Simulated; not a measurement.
System: diamond-type Si, space group Fd-3m, 2 atoms in the primitive cell, relaxed with r2SCAN; unstrained, cubic a = 5.444 Å. The cell is strained along z with the other two lengths held; symmetry fixes the atoms. Points keep the names of the unstrained cell; those that the strain makes unlike carry their directions on the cubic axes x, y, z. Method: r2SCAN, built-in PAW set, no spin polarisation, no spin-orbit coupling, 8×8×8 k mesh, 500 eV cutoff, fixed occupations.

At 0 % the lowest conduction levels at the points plotted lie 0.92 eV (X [001]), 0.92 eV (X [100]/[010]) and 2.74 eV (Γ) above the valence top at Γ.

Question: How does each level move from −2.5 % to +1.23 %?

Answer: X [001] rises by 0.38 eV, X [100]/[010] goes from 0.82 through a maximum of 0.92 eV near 0 % to 0.88 eV and Γ goes from 2.56 through a maximum of 2.74 eV near 0 % to 2.69 eV. Unstrained, the X points are equivalent. At −2.5 % the lowest conduction level is 0.60 eV at X [001] and 0.82 eV at X [100]/[010] above the valence top, a splitting of 0.22 eV, or 86 meV for each 1 % of strain on average.

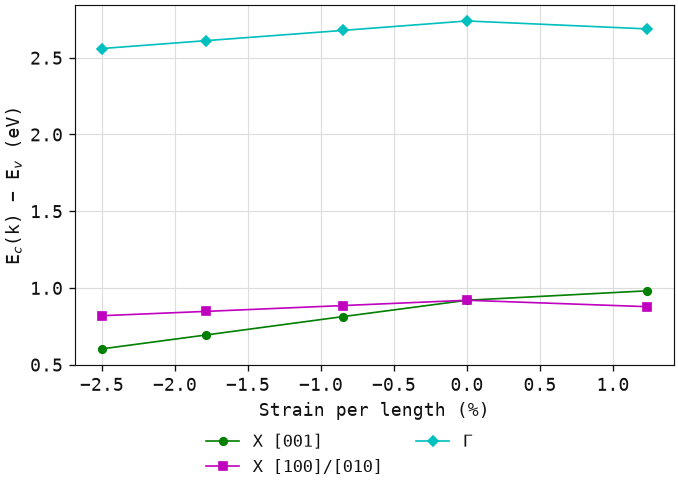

Lowest conduction level at each named k point, counted from the valence-band top at Γ.

| strain | X [001] (eV) | X [100]/[010] (eV) | Γ (eV) |
| --- | --- | --- | --- |
| −2.5 % | 0.60 | 0.82 | 2.56 |
| −1.79 % | 0.69 | 0.85 | 2.61 |
| −0.85 % | 0.81 | 0.88 | 2.68 |
| 0 % | 0.92 | 0.92 | 2.74 |
| +1.23 % | 0.98 | 0.88 | 2.69 |

The smallest gap over all k points computed is 0.48, 0.58, 0.66, 0.77 and 0.73 eV in turn; it lies up to 0.15 eV under the lowest value plotted. The strain splits the threefold valence top at Γ, and levels count from its highest part. The PAW data sets were made with another functional. LDA, GGA and most meta-GGA functionals understate gaps. The cell was built by a generator and needn't be a form met in nature.

Run times: 5 timed runs behind this (r2SCAN single point; inputs of 2 atoms) took 1.1 to 2.3 s of wall time each (median 1.7 s), on 2 to 4 threads of AMD EPYC 7R13 (Zen 3), where recorded. Some hosts were shared, and the program was a development build.
